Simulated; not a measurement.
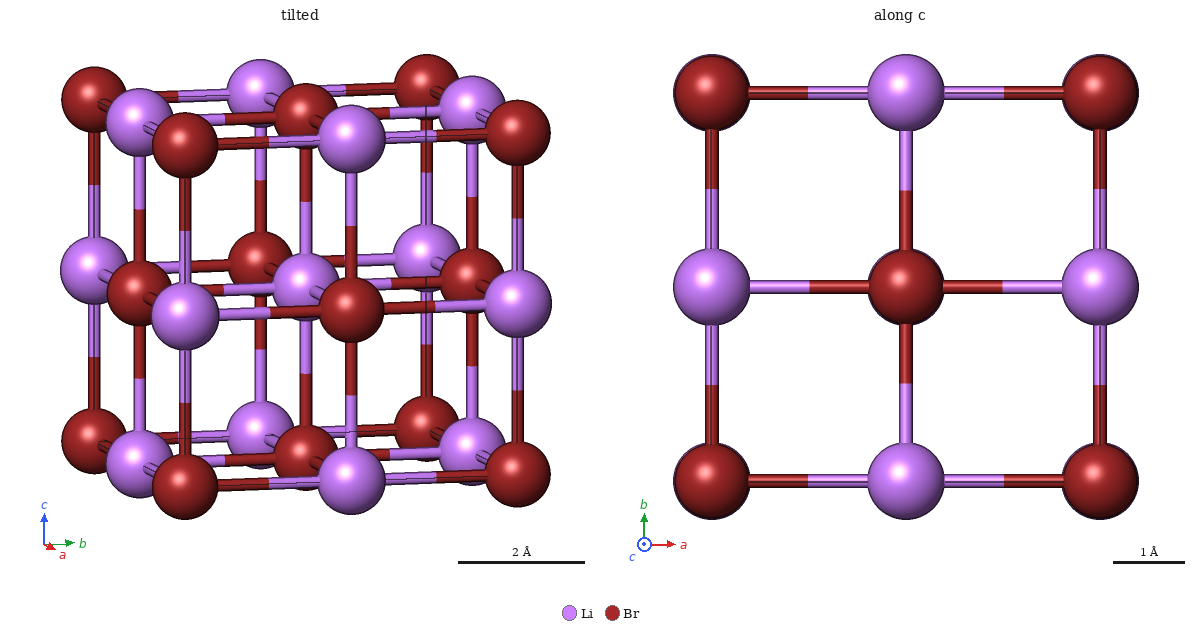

A ball-and-stick rendering, viewed slightly off an axis and along the c axis. The outline marks the conventional unit cell. Cell: a = 5.51 Å, b = 5.51 Å, c = 5.51 Å, α = 90.00°, β = 90.00°, γ = 90.00°.

The structure was taken from a structure based on an entry of the Crystallography Open Database. Earlier steps of the study may have refined or changed the cell and positions. An electronic-structure calculation with the program was run on it.

Question: Characterise what is shown.

Answer: The material is LiBr. Space group: Fm-3m (No. 225). Lattice: face-centred cubic. Prototype: rock salt (NaCl type). Content of the cell: 4 Li, 4 Br (Z = 4). Li is coordinated by six Br in an octahedral arrangement at about 2.8 Å. Each Br atom is coordinated by six Li in an octahedral arrangement at about 2.8 Å. The bonds build a three-dimensional framework.

All computed values are from DFT r2SCAN, scalar-relativistic, plane waves, PAW. Settings: plane-wave cutoff 500 eV, k-points about 0.25 Å⁻¹ apart, Gaussian smearing of 0.02 eV, no spin polarisation.

Question: How large a gap does the method give, if there is one?

Answer: An insulator at this level, with a gap of 5.79 eV, direct.

Question: List the Bader charges.

Answer: Li +0.91 e; Br -0.91 e.

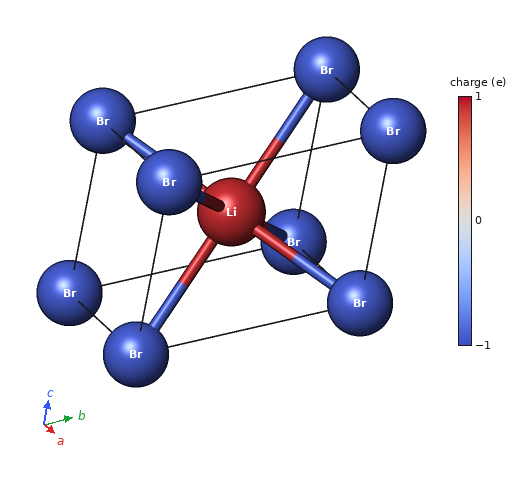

The atoms coloured by those charges. The run's cell of 2 atoms is drawn, so axes and origin can differ from the first picture.

Question: Is this the optimised geometry for these settings?

Answer: Nearly. All forces vanish to within 0.01 eV/Å. The pressure is -0.5 GPa, so the cell would contract.

The r2SCAN single point behind this (2 atoms in its input) took 7.7 s (wall time) on one thread of AMD EPYC 9R45 (Zen 5), with a peak memory of 0.43 GiB. Command: `dft run input.yaml --threads 1 --pin off --max-ram 2048MiB --backend cpu --events-out ev --progress --plain --runs-dir out`. The host was shared, and the program was a development build.
